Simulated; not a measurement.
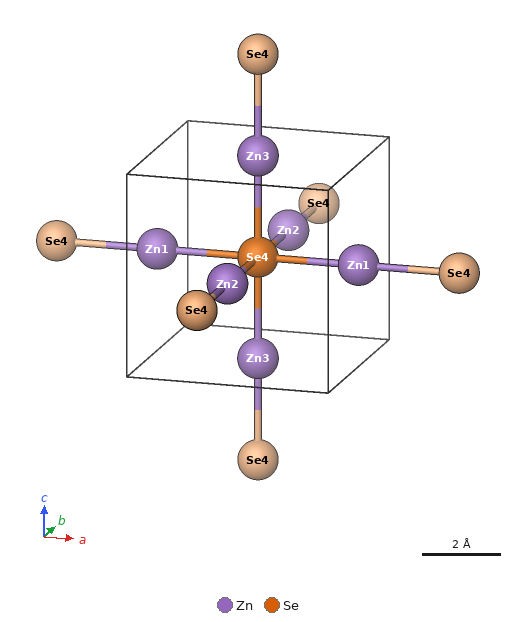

Fig. 1: The structure as given in the input (ball-and-stick view of the cell of the calculation, seen slightly off an axis; neighbours outside the cell are drawn fainter; atoms are numbered from 1 in the order of the input). An atom can appear more than once, as a periodic image. Near neighbours in the periodic cell (some may lie outside the picture): Zn has 2 Se at 2.71 Å; Se has 6 Zn at 2.71 Å.

# Geometry relaxation, with input and output: Zn₃Se

System: Zn₃Se (4 atoms in the cell).
Method: DFT PBE, scalar-relativistic, plane waves, PAW, no spin polarisation.

The structure was made by a generator, so it may or may not be a known phase. Figures and captions count atoms from 1; the log counts them from 0 in places.

**Input**
```yaml
crystal:
  lattice:
    - [5.4204431768, 0.0, 0.0]
    - [0.0, 5.4204431768, 0.0]
    - [0.0, 0.0, 5.4204431768]
  atoms:
    - { symbol: Zn, position: [0.0, 0.5, 0.5] }
    - { symbol: Zn, position: [0.5, 0.0, 0.5] }
    - { symbol: Zn, position: [0.5, 0.5, 0.0] }
    - { symbol: Se, position: [0.5, 0.5, 0.5] }
basis:
  ecutwfc: 420
kpoints:
  mp_grid: { grid: [8, 8, 8] }
hamiltonian:
  xc: pbe
scf:
  occupations: { method: gaussian, width: 0.1 }
output:
  forces: true
  stress: true
  eigenvalues: true
  write_density: true
  write_potential: true
  elf: true
  volumetric_format: npy
relax:
  adjacent_minimum: "off"
  f_tol: 0.01
  max_steps: 80
  cell: { stress_tol: 0.05 }
```

Launched with:
```bash
dft run input.yaml --threads 1 --pin off --max-ram 2560MiB --backend cpu --events-out ev --progress --plain --runs-dir out
```

**Log**
```
Engine: dft, aarch64-unknown-linux-gnu
Pseudopotentials: kind: paw
Pseudopotential: Zn, paw, valence charge 12, recommended cutoff 420 eV (normal), Zn.paw
Pseudopotential: Se, paw, valence charge 16, recommended cutoff 420 eV (normal), Se.paw
Functional definition: PBE
  parameter kappa = 0.804
  parameter beta = 0.06672455060314922
  exchange = pbe_x(kappa = kappa, mu = beta*pi^2/3)
  correlation = pbe_c(beta = beta)
Crystal: 4 atoms, lattice volume = 159.259 Å³
Basis set: ecut = 420 eV, 3119 PW (Γ), exchange–correlation on 80×80×80 points (8 copies of the dense FFT grid, shifted against one another)
Bands: 32, of which v1, the nominal top of the filled ones, is band 26 counted from 1 (25 counted from 0)
Symmetry: 48 space group operations
Space group: Pm-3m (ITA 221), of the structure as read, at distance tolerance 5.4e-5 Å
k-points: 35 of 512
Non-local potential: Zn, projectors of the file, l = 0: 2, l = 1: 2, l = 2: 3, l = 3: 1
Non-local potential: Se, projectors of the file, l = 0: 2, l = 1: 2, l = 2: 3, l = 3: 1
PAW form: soft (Blöchl's): semilocal exchange-correlation on the pseudo side does not see the compensation charge
PAW one-centre angular grid: Zn, 590 points (default); XC on 64 Gauss nodes
PAW one-centre angular grid: Se, 590 points (default); XC on 64 Gauss nodes
Initial density: superposition of atomic densities (neutral atoms: chi_scale 0, normalization atom), corrected by the library's trained network
Initial wavefunctions: pseudopotential atomic-orbital guess
Functional: x = pbe(κ = 0.804, μ = 0.2195149727645171), c = pbe(β = 0.06672455060314922)
SCF iter   1: F=—  HF=-15423.808444 eV  |F-HF|=—  |Δ(HF+E_count)|=         —  Δρ=2.70e-3  dr2=1.57e-2  ethr=1.77e-3  ⟨swp⟩=6.3  Hψ=5072  notcnv=0
preconditioner: auto → LDOS  [metal: Δε(μ)=0.045 eV  Ē_g=8.754 eV  σ=0.100 eV  W_gap=0.24  n_scr=26 (ndim 8)  ℏωp=19.1 eV  f_vac=0.307  D(μ)=2.06/eV (n_scr^D=6)  β→1.0]
SCF iter   2: F=—  HF=-15423.811371 eV  |F-HF|=—  |Δ(HF+E_count)|=   2.93e-3  Δρ=2.85e-3  dr2=8.45e-3  ethr=3.02e-5  ⟨swp⟩=2.0  Hψ=2250  notcnv=0  defer=24
SCF iter   3: F=—  HF=-15423.808695 eV  |F-HF|=—  |Δ(HF+E_count)|=   2.68e-3  Δρ=1.75e-3  dr2=2.92e-3  ethr=1.62e-5  ⟨swp⟩=2.0  Hψ=1775  notcnv=0  defer=24
SCF iter   4: F=—  HF=-15423.807605 eV  |F-HF|=—  |Δ(HF+E_count)|=   1.09e-3  Δρ=5.98e-4  dr2=4.14e-4  ethr=5.61e-6  ⟨swp⟩=2.0  Hψ=1973  notcnv=0  defer=17
SCF iter   5: F=—  HF=-15423.807556 eV  |F-HF|=—  |Δ(HF+E_count)|=   4.92e-5  Δρ=1.50e-4  dr2=2.48e-5  ethr=7.96e-7  ⟨swp⟩=2.0  Hψ=1793  notcnv=0  defer=18
SCF iter   6: F=—  HF=-15423.807578 eV  |F-HF|=—  |Δ(HF+E_count)|=   2.22e-5  Δρ=2.49e-5  dr2=1.03e-6  ethr=4.77e-8  ⟨swp⟩=2.0  Hψ=1995  notcnv=0  defer=18
SCF iter   7: F=-15423.807580 eV  HF=-15423.807580 eV  |F-HF|=3.16e-7  |Δ(HF+E_count)|=   1.64e-6  Δρ=4.98e-6  dr2=7.39e-8  ethr=1.92e-10  ⟨swp⟩=10.1  Hψ=8399  notcnv=0
SCF 1 converged in 7 iterations: F = -15423.807580 eV  dr2 = 7.39e-8
  greatest PAW one-centre occupation: 1.000 electrons in one spin orbital (limit 2), on the Se atom at site 3 (counted from 0), in its partial waves of l = 2
relax step   1: F+E_penalty+E_count = -15423.80758032 eV  Δ(F+E_penalty+E_count) = +0.000e0 eV  max|allowed force component| = 1.678e-28 eV/Å  Δτ_max = 0.0000 Å  P = +0.000 GPa  Ω = 159.259 Å³  (7 SCF iters, dr2 threshold 1.00e-7 eV, accepted)
Initial density: handed on by an earlier stage of this run
Initial wavefunctions: pseudopotential atomic-orbital guess (no wavefunctions were taken with the density)
iter 1 solved again at ethr=8.32e-9 eV; its pass at ethr=3.10e-3 eV (dr2=4.33e-6 eV) is discarded
SCF iter   1: F=—  HF=-15423.807561 eV  |F-HF|=—  |Δ(HF+E_count)|=         —  Δρ=4.94e-6  dr2=7.32e-8  ethr=8.32e-9  ⟨swp⟩=3.1  Hψ=8406  notcnv=0
preconditioner: auto → LDOS  [metal: Δε(μ)=0.028 eV  Ē_g=8.782 eV  σ=0.100 eV  W_gap=0.15  n_scr=26 (ndim 8)  ℏωp=19.1 eV  f_vac=0.310  D(μ)=1.99/eV (n_scr^D=6)  β→1.0]
SCF iter   2: F=—  HF=-15423.807580 eV  |F-HF|=—  |Δ(HF+E_count)|=   1.98e-5  Δρ=3.85e-6  dr2=3.13e-8  ethr=1.41e-10  ⟨swp⟩=2.3  Hψ=2051  notcnv=0
SCF iter   3: F=—  HF=-15423.807580 eV  |F-HF|=—  |Δ(HF+E_count)|=   4.04e-8  Δρ=3.56e-6  dr2=1.73e-8  ethr=6.02e-11  ⟨swp⟩=2.0  Hψ=2041  notcnv=0
SCF iter   4: F=—  HF=-15423.807580 eV  |F-HF|=—  |Δ(HF+E_count)|=   3.03e-8  Δρ=2.30e-6  dr2=8.75e-9  ethr=3.33e-11  ⟨swp⟩=2.2  Hψ=1837  notcnv=0
SCF iter   5: F=—  HF=-15423.807580 eV  |F-HF|=—  |Δ(HF+E_count)|=   4.25e-9  Δρ=5.20e-7  dr2=5.73e-10  ethr=1.68e-11  ⟨swp⟩=2.2  Hψ=2047  notcnv=0
SCF iter   6: F=-15423.807580 eV  HF=-15423.807580 eV  |F-HF|=7.28e-12  |Δ(HF+E_count)|=  6.37e-10  Δρ=9.90e-8  dr2=2.72e-11  ethr=1.00e-12  ⟨swp⟩=4.4  Hψ=6084  notcnv=0
SCF 2 converged in 6 iterations: F = -15423.807580 eV  dr2 = 2.72e-11
relax step   2: F+E_penalty+E_count = -15423.80758043 eV  Δ(F+E_penalty+E_count) = -1.097e-7 eV  max|allowed force component| = 2.222e-28 eV/Å  Δτ_max = 0.0000 Å  P = +0.000 GPa  Ω = 159.259 Å³  stress off target by 2.92e-4 GPa  SCF on the basis re-selected at this cell (its energy is not comparable with the rows above)  (6 SCF iters)
```

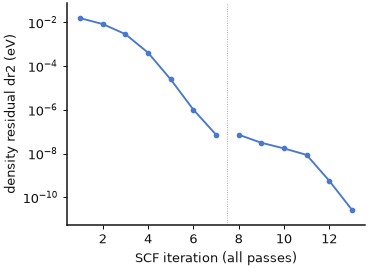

Fig. 2: Convergence of the self-consistent field: density residual dr2 against the SCF iteration. The dotted lines part the SCF passes of the relaxation: geometry steps, rejected trials and re-solves on a re-selected basis. The passes take 7 and 6 iterations.

```
basis re-selected at this cell: Δ(F+E_penalty+E_count) = -1.097e-7 eV, ΔP = -0.000 GPa vs the last step (what re-selecting the basis moved, of the pressure what is left beyond the Pulay correction that the steps carried, after the strain that the cell walked since its last selection, with what the two solves' SCF thresholds leave and, on support functions, any second-order correction that the steps lacked; it is no measure of the basis error at this ecutwfc). This SCF's stress stands 2.92e-4 GPa from its target on what of the cell is left free (relax.cell.stress_tol is 5.00e-2 GPa) and its largest allowed force component is 2.22e-28 eV/Å (relax.f_tol is 1.00e-2 eV/Å): within both
SCF converged after 6 iterations
Free energy (F): -15423.807580 eV
Harris-Foulkes:  -15423.807580 eV  (|F-HF|=7.28e-12)
Internal energy: -15423.797605 eV  (E = F + TS)
E sigma→0 (E₀):  -15423.802593 eV
Entropy (-TS):   -0.009975 eV (-2.494 meV/atom)
Fermi energy:    2.987034 eV
--- Per-component energies (eV) ---
  E_band       = -610.956273
  E_kinetic    = 505.070091
  E_local      = -10577.909863  (includes V_loc(G=0)·N_el)
  E_nonlocal   = 1243.452111
  E_hartree    = 4714.951660
  E_xc         = -510.272046
  E_vxc        = -245.630022  (∫ρ·V_xc dr)
  E_paw        = -7390.910336  (= ΣΔE_a)
  E_vpaw       = -965.839943  (= ΣTr[D̂ρ^β])
  E_aug_tail   = -0.001659  (compensation charges beyond the density's cutoff)
  E_ewald      = -3408.177563
  E_smearing   = -0.009975  (= −TS)
  E_closure    = 0.000000  (closes the sum)
  Σ components = -15423.807580   (vs F -15423.807580, Δ=0.00e0)
--- Forces (eV/Å), atoms counted from 1 ---
  atom   1  Zn     0.00000000    -0.00000000     0.00000000
  atom   2  Zn     0.00000000    -0.00000000    -0.00000000
  atom   3  Zn     0.00000000     0.00000000    -0.00000000
  atom   4  Se    -0.00000000     0.00000000    -0.00000000
  max |Σ_I F_I| component: 7.92e-28 eV/Å
--- Stress (GPa, compression-positive) ---
        0.000292      -0.000000      -0.000000
       -0.000000       0.000292       0.000000
       -0.000000       0.000000       0.000292
  P = ⅓ Tr σ = 0.0003 GPa (0.003 kbar)
--- Band table (eV; the first three rows and the last of 35) ---
  k-point 0: bands = ["-45.8490", "-45.8490", "-45.8490", "-45.8489", "-45.8489", "-11.0802", "-4.2603", "-4.2603", "-4.2603", "-4.2294", "-4.2294", "-4.1830", "-4.1830", "-4.1801", "-4.1801", "-4.1801", "-4.1407", "-4.0907", "-4.0907", "-4.0907", "-4.0179", "-1.2623", "-1.2623", "-1.2623", "-0.4700", "0.9662", "0.9662", "6.0300", "6.0300", "6.0300", "7.1699", "7.1699"]
  k-point 1: bands = ["-45.8490", "-45.8490", "-45.8490", "-45.8489", "-45.8489", "-11.0697", "-4.2590", "-4.2571", "-4.2571", "-4.2289", "-4.2260", "-4.2119", "-4.1829", "-4.1813", "-4.1806", "-4.1806", "-4.1432", "-4.1004", "-4.1004", "-4.0907", "-4.0286", "-1.6289", "-1.2363", "-1.2363", "-0.2184", "0.9860", "1.3268", "5.7603", "5.9429", "5.9429", "6.8671", "6.9485"]
  k-point 2: bands = ["-45.8490", "-45.8490", "-45.8490", "-45.8489", "-45.8489", "-11.0440", "-4.3027", "-4.2559", "-4.2471", "-4.2471", "-4.2263", "-4.2168", "-4.1843", "-4.1825", "-4.1825", "-4.1825", "-4.1503", "-4.1250", "-4.1250", "-4.0907", "-4.0436", "-2.0772", "-1.1725", "-1.1725", "-0.0262", "1.0357", "2.2679", "5.3363", "5.6608", "5.6608", "6.3334", "6.7402"]
  k-point 34: bands = ["-45.8490", "-45.8490", "-45.8490", "-45.8489", "-45.8489", "-10.8568", "-4.5736", "-4.5736", "-4.5736", "-4.2339", "-4.2171", "-4.2171", "-4.2171", "-4.1712", "-4.1712", "-4.1679", "-4.1679", "-4.1679", "-4.1160", "-4.1160", "-4.1160", "-1.9614", "-1.9614", "-1.9614", "3.0350", "3.0350", "3.0350", "4.4800", "4.4800", "4.4800", "6.5252", "6.6061"]
--- Relaxed structure (1 steps of the walk, 1 accepted, 1 SCFs on fresh bases) ---
  F+E_penalty+E_count = -15423.80758043 eV   max|allowed force component| = 2.222e-28 eV/Å   (the final SCF, on the basis selected at the relaxed cell)
  cell:  # Å, volume = 159.2591 Å³
    - [5.4204431768, 0.0, 0.0]
    - [0.0, 5.4204431768, 0.0]
    - [0.0, 0.0, 5.4204431768]
  atoms:
    - { symbol: Zn, position: [0.0, 0.49999999999999994, 0.49999999999999994] }
    - { symbol: Zn, position: [0.49999999999999994, 0.0, 0.49999999999999994] }
    - { symbol: Zn, position: [0.49999999999999994, 0.49999999999999994, 0.0] }
    - { symbol: Se, position: [0.49999999999999994, 0.49999999999999994, 0.49999999999999994] }
```

**Trajectory as extended XYZ (Å, eV, eV/Å), 2 frames, from step=1 to step=2**
```
4
Lattice="5.4204 0.0000 0.0000 0.0000 5.4204 0.0000 0.0000 0.0000 5.4204" Properties=species:S:1:pos:R:3:forces:R:3 step=1 energy=-15423.80758 pressure_GPa=0.00
Zn    0.0000    2.7102    2.7102    0.0000   0.0000   0.0000
Zn    2.7102    0.0000    2.7102    0.0000   0.0000   0.0000
Zn    2.7102    2.7102    0.0000    0.0000   0.0000   0.0000
Se    2.7102    2.7102    2.7102    0.0000   0.0000   0.0000
4
Lattice="5.4204 0.0000 0.0000 0.0000 5.4204 0.0000 0.0000 0.0000 5.4204" Properties=species:S:1:pos:R:3:forces:R:3 step=2 energy=-15423.80758 pressure_GPa=0.00
Zn    0.0000    2.7102    2.7102    0.0000   0.0000   0.0000
Zn    2.7102    0.0000    2.7102    0.0000   0.0000   0.0000
Zn    2.7102    2.7102    0.0000    0.0000   0.0000   0.0000
Se    2.7102    2.7102    2.7102    0.0000   0.0000   0.0000
```

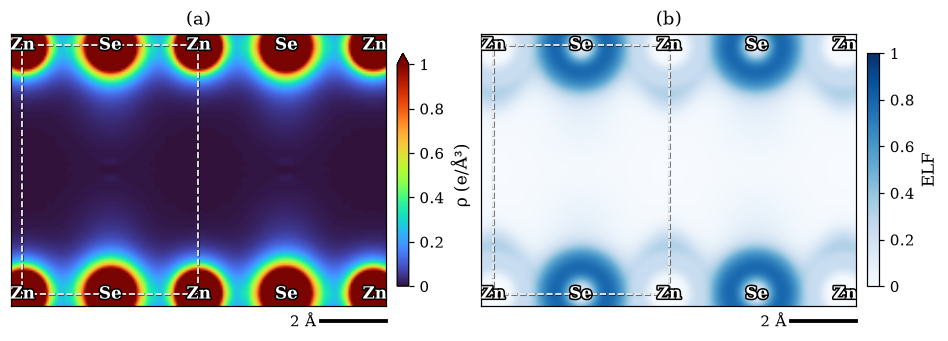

Fig. 3: (a) valence charge density (pseudo); (b) electron localisation function on the (101) plane of the conventional cell. Atoms in the plane: Zn and Se. Zn–Se (2.71 Å): the density is about 0.31 e/Å³ at the midpoint, with its minimum of 0.26 e/Å³ about 1.2 Å from Zn; the ELF is about 0.50 at the midpoint; no shared pair; the contact is polar. The density dies away to nearly zero in the voids. The plotted fields are those of the smooth pseudo-waves, so they aren't physical inside the PAW spheres.

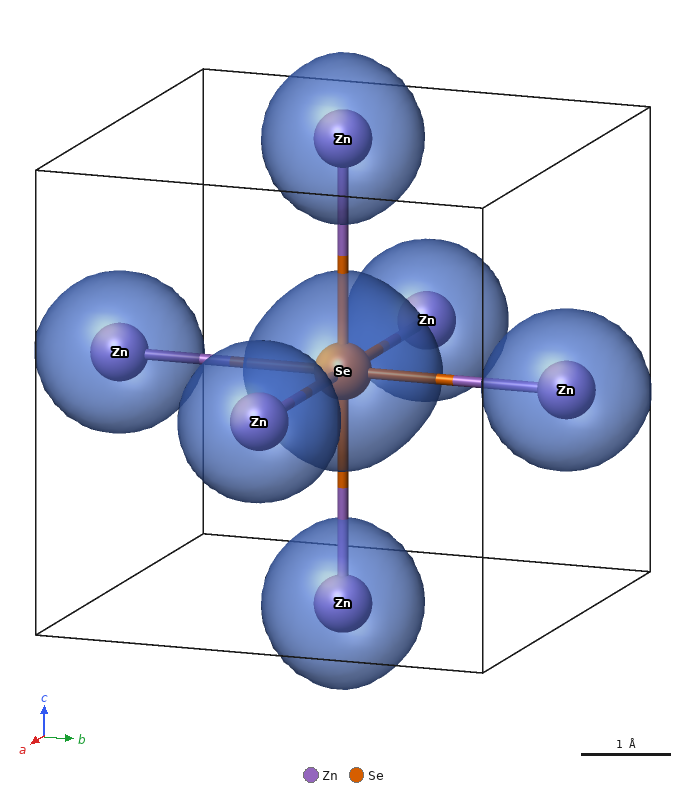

Fig. 4: Isosurface of the valence electron density at 0.4 e/Å³ (blue), seen slightly off an axis. Sticks mark near contacts. The outline is the cell set on symmetry axes. At this value the density breaks into separate islands; it holds about 80 % of the electrons treated as valence. It is pinched off along the Zn–Se (2.71 Å) contacts. On the grid the lowest density along these lines, outside the cores, is 0.26 e/Å³ (Zn–Se, 2.71 Å).

**Results in brief**

| quantity | value |
| --- | --- |
| outcome | converged |
| space group (tolerance 0.01 Å) | Pm-3m (221) |
| electrons treated | 52 |
| free energy | −15423.8076 eV |
| Fermi energy | 2.987 eV |
| gap on the k-point mesh | none (metallic) |
| pressure | 0.00 GPa |
| final volume | 159.26 Å³ |
| largest force (length of the vector) at the end | under 0.001 eV/Å |
| final cell | a = 5.420 Å, b = 5.420 Å, c = 5.420 Å, α = 90.00°, β = 90.00°, γ = 90.00° |
| hardware | 1 thread of Arm Neoverse V2, 64 GiB of memory available, shared host |
| wall time | 26 s |
| peak memory | 0.47 GiB |
